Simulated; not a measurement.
Run report: GaN, band-structure calculation (part 2 of 2)

Continued. System: GaN (I-4m2, 2 atoms in the cell). Method: DFT, HSE06, plane waves, PAW, no spin polarisation; cutoff 420 eV, 6×6×6 k-mesh, fixed occupations. The structure was built on a prototype by a generator. The geometry comes from this level: r2SCAN (a point of a series of strains). It belongs to a series of runs on one base structure; here: epitaxial_xy strain -3.0%.

Geometry of the input (Å; fractional positions):
```
0.0000  2.1815  2.3183
2.1815  0.0000  2.3183
2.1815  2.1815  0.0000
Ga 0.0000  0.0000  0.0000
N  0.2500  0.2500  0.2500
```

### Output, continued
```
--- Stress (GPa, compression-positive) ---
        9.222866       0.000000       0.000000
        0.000000       9.222866       0.000000
        0.000000       0.000000      -0.021671
  P = ⅓ Tr σ = 6.1414 GPa (61.414 kbar)
--- Band table (eV; the first three rows and the last of 30) ---
  k-point 0: bands = ["-8.3760", "-6.3798", "-6.3133", "-6.3133", "-5.9907", "-5.9887", "9.1604", "9.4787", "9.4787", "12.5887", "21.5253", "21.5253", "21.6748"]
  k-point 1: bands = ["-8.1052", "-6.3262", "-6.2787", "-6.1471", "-5.9950", "-5.9828", "6.9566", "8.9258", "9.2168", "14.2378", "20.3761", "21.9774", "22.0518"]
  k-point 2: bands = ["-7.7542", "-6.2760", "-6.2293", "-5.9863", "-5.9599", "-5.2336", "3.4699", "8.3089", "8.7543", "15.4776", "19.7566", "21.6223", "22.2708"]
  k-point 29: bands = ["-7.5733", "-6.1943", "-6.0186", "-6.0186", "-5.9296", "-3.9850", "2.1782", "6.6857", "6.6857", "14.1662", "18.4592", "22.6139", "26.0323"]
```

### File bands.tsv
```
# k_distance	band_0	band_1	band_2	band_3	band_4	band_5	band_6	band_7	band_8	band_9	band_10	band_11	band_12
# fermi_ev = 9.478716
# lock_threshold_ev = 1e-6
# [0, 0, 0] at k_distance = 0.000000
# [-0.5, -0.5, 0] at k_distance = 1.355107
# [-0.375, -0.375, 0.25] at k_distance = 1.864266
# [-0.375, 0, 0.375] at k_distance = 2.737693
# [0, 0, 0.5] at k_distance = 3.611120
# [-0.5, -0.25, 0.25] at k_distance = 4.599838
# levels_relative_to = fermi_ev
# free_energy_ev = -4168.351051
# largest_residual_norms_ev = 3.699e-4 3.767e-4 5.082e-4 5.089e-4 8.733e-4 5.180e-4 1.835e-4 2.911e-4 1.979e-4 5.934e-4 6.699e-4 8.371e-4 6.229e-4
0.000000	-17.854754	-15.858512	-15.792026	-15.792026	-15.469436	-15.467413	-0.318300	-0.000000	-0.000000	3.109980	12.046616	12.046616	12.196125
1.355107	-17.052007	-15.672985	-15.497338	-15.497338	-15.408346	-13.463687	-7.300497	-2.792971	-2.792971	4.687496	8.980442	13.135228	16.553616
1.864266	-17.053711	-15.674760	-15.542079	-15.531100	-15.447835	-13.181701	-6.787176	-4.883452	-2.205397	6.617842	10.186133	12.455293	15.217501
2.737693	-17.049409	-15.684998	-15.566815	-15.539816	-15.422517	-13.000300	-6.354886	-4.838067	-2.697822	6.002751	9.543429	13.163403	14.603089
3.611120	-17.156867	-15.744453	-15.697126	-15.445984	-15.406237	-13.780051	-7.883754	-1.448011	-0.931270	6.129240	10.522855	11.659582	12.529260
4.599838	-17.045074	-15.638964	-15.632559	-15.486050	-15.455590	-12.964340	-6.390403	-4.241292	-4.136880	7.677571	10.532377	12.632035	12.823062
```

### File rho_z.tsv
```
# z_ang	rho[e/angstrom^3]
# format = dft-planar-average/11
# lattice	0.000000000	2.181483965	2.318335016
# lattice	2.181483965	0.000000000	2.318335016
# lattice	2.181483965	2.181483965	0.000000000
# sites	2
# site	31	0.000000000	0.000000000	0.000000000
# site	7	1.090741982	1.090741982	1.159167508
0.000000	2.243027e0
0.128545	2.113060e0
0.257090	1.718484e0
0.385636	1.315191e0
0.514181	1.044656e0
0.642726	8.956923e-1
0.771271	8.051405e-1
0.899816	7.278325e-1
1.028361	6.442328e-1
1.156907	5.498748e-1
1.285452	4.509713e-1
1.413997	3.604974e-1
1.542542	2.878602e-1
1.671087	2.345457e-1
1.799632	1.990281e-1
1.928178	1.798756e-1
2.056723	1.771661e-1
2.185268	1.940815e-1
2.313813	2.396494e-1
2.442358	3.385073e-1
2.570904	5.409485e-1
2.699449	9.079885e-1
2.827994	1.437953e0
2.956539	1.971970e0
```

### File v_z.tsv
```
# z_ang	v_es[eV]	v_tot[eV]
# format = dft-planar-average/11
# xc	hse06
# density_cutoff_ev	1680
# datasets	Ga=:simpson_from_first_knot:soft:fock:shift=0	N=:simpson_from_first_knot:soft:fock:shift=0
# lattice	0.000000000	2.181483965	2.318335016
# lattice	2.181483965	0.000000000	2.318335016
# lattice	2.181483965	2.181483965	0.000000000
# sites	2
# site	31	0.000000000	0.000000000	0.000000000
# site	7	1.090741982	1.090741982	1.159167508
0.000000	3.001765e0	-7.586059e0
0.128545	1.968282e0	-8.939665e0
0.257090	7.951253e-1	-1.031022e1
0.385636	-2.546097e-1	-1.142099e1
0.514181	-9.002149e-1	-1.199265e1
0.642726	-8.961983e-1	-1.178306e1
0.771271	-9.810742e-2	-1.068150e1
0.899816	1.481469e0	-8.735256e0
1.028361	3.638765e0	-6.153998e0
1.156907	6.011786e0	-3.309548e0
1.285452	8.247755e0	-5.751820e-1
1.413997	1.012547e1	1.800798e0
1.542542	1.144073e1	3.573728e0
1.671087	1.201524e1	4.521056e0
1.799632	1.190706e1	4.646657e0
1.928178	1.131558e1	4.135280e0
2.056723	1.029399e1	3.119172e0
2.185268	8.981905e0	1.756858e0
2.313813	7.639651e0	1.707304e-1
2.442358	6.453758e0	-1.509982e0
2.570904	5.500767e0	-3.068292e0
2.699449	4.764878e0	-4.391931e0
2.827994	4.215582e0	-5.482869e0
2.956539	3.723085e0	-6.456270e0
```

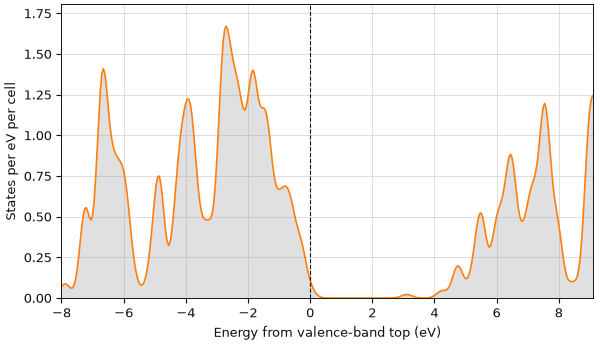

Density of states (the curve is built from the levels of the k mesh with Gaussians 0.4 eV wide, which also blur the band edges), with energies from the valence-band top. There is a gap of 3.11 eV on the k-point mesh. Small ripples come from the finite k-point mesh.

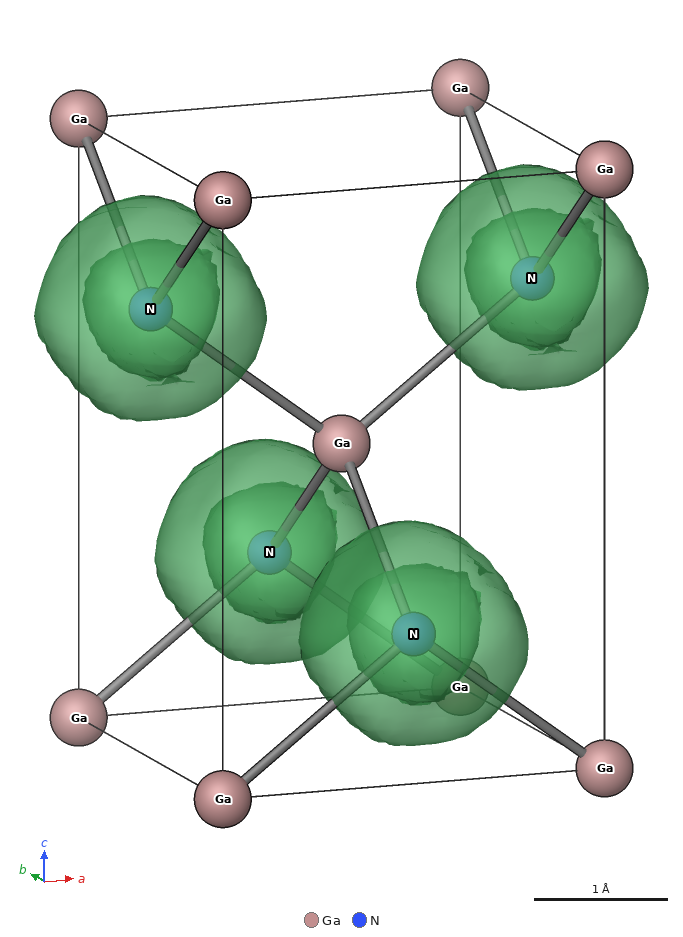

Isosurface of the electron localisation function at 0.75 (green), seen slightly off an axis. Core shells and regions of very low density are left out. Sticks mark near contacts. The outline is the cell set on symmetry axes. Along the contacts the grid gives the following. Ga–N (1.93 Å): the ELF is about 0.50 at the midpoint. In a PAW calculation such maps are meaningful between the atoms, not at the nuclei.

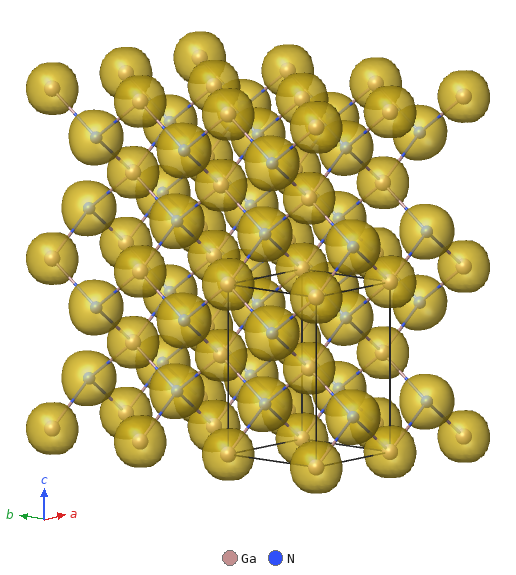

Isosurface of the valence pseudo-density at 1 e/Å³ (yellow), seen at an oblique angle. Sticks mark near contacts. The outline is the cell set on symmetry axes. At this value the density breaks into separate islands; it holds about 70 % of the electrons treated as valence (semicore included). It is pinched off along the Ga–N (1.93 Å) contacts. On the grid the lowest density along these lines, outside the cores, is 0.75 e/Å³ (Ga–N, 1.93 Å).

### Results in brief

```json
{"quantity": "outcome", "value": "converged"}
{"quantity": "space group (tolerance 0.01 Å)", "value": "I-4m2 (119)"}
{"quantity": "electrons treated", "value": "18"}
{"quantity": "free energy", "value": "−4168.3511 eV"}
{"quantity": "Fermi energy", "value": "9.479 eV"}
{"quantity": "gap on the k-point mesh", "value": "3.11 eV"}
{"quantity": "pressure", "value": "6.14 GPa"}
{"quantity": "largest force (length of the vector)", "value": "under 0.001 eV/Å"}
{"quantity": "hardware", "value": "1 × NVIDIA H100 80GB HBM3, 2 threads of AMD EPYC (Zen 3), 1656 GiB of memory available, shared host"}
{"quantity": "wall time", "value": "42 s (CPU time 37 s)"}
{"quantity": "peak memory", "value": "1.6 GiB"}
```

### Remarks

Warnings of the run: the exchange loop's threshold is looser than advised for the stress; the SCF threshold is looser than advised for the printed stress.
